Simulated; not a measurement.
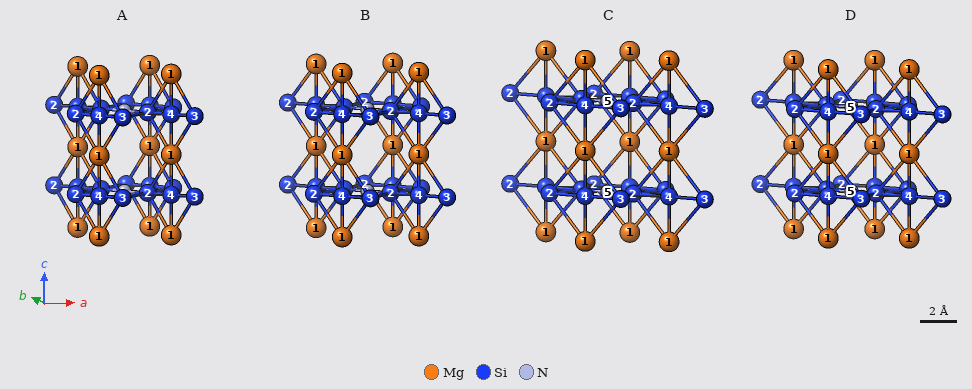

4 geometries from one relaxation of crystalline MgSi3N (a generated structure, set up in Cmmm) (coarse preliminary run), in shuffled order. Style: ball-and-stick. Shown: the cell of the calculation, slightly off an axis.

The calculation used DFT PBE, scalar-relativistic, plane waves, PAW. (plane-wave cutoff 420 eV; k-point mesh 4 × 4 × 4; occupations gaussian; smearing width 0.1 eV; no spin polarisation; cell and atoms relaxed; force threshold 0.04 eV/Å; at most 70 steps)

Q: Put them in the order of the run, from the start to the converged end.

A: A, B, D, C. They are steps 0, 2, 5, 13, at +16.471 eV per cell of the calculation, +4.845 eV per cell of the calculation, +0.750 eV per cell of the calculation relative to the last. The largest moves relative to the cell, 0.32 Å, are those of Si2 and Si3. Si2 goes along [−1 1 0]. Mg and N stay in place. The drawn cell changes as follows: a = b 4.119 → 4.756 Å (+15.5 %), c 4.597 → 5.174 Å (+12.5 %), γ 99.3° → 120.7°; the volume changes by +30.8 %. Near-neighbour distances that change, for instance: Si2–Si4 1.576 → 2.396 Å, Mg1–Si2 2.787 → 3.526 Å, Si4–N5 2.666 → 2.354 Å, Mg1–Si4 2.298 → 2.587 Å. Bond angles that change, for instance: Si2–Si3–Si2 179.5° → 148.7°, Si2–Si3–N5 90.3° → 105.6°, Si2–Si3–Si4 89.7° → 74.4°. The space group stays Cmmm (No. 65). Over 11 accepted moves (13 points after the start) the energy falls by 16.471 eV per cell of the calculation. The largest force component goes from 28 to 0.039 eV/Å. Pressure: 86.69 GPa at the start and −0.07 GPa at the end. The SCF was repeated twice at an unchanged geometry on a basis and grid sized afresh for the cell, which shifted the energy by 0.225 eV per cell of the calculation at most. Cost: 29 s on 1 thread of Intel(R) Xeon(R) Processor @ 2.70GHz, on a shared host, peak memory 0.4 GiB.

Limits of the set-up: the k-point mesh may be coarse for a cell with partly filled bands.
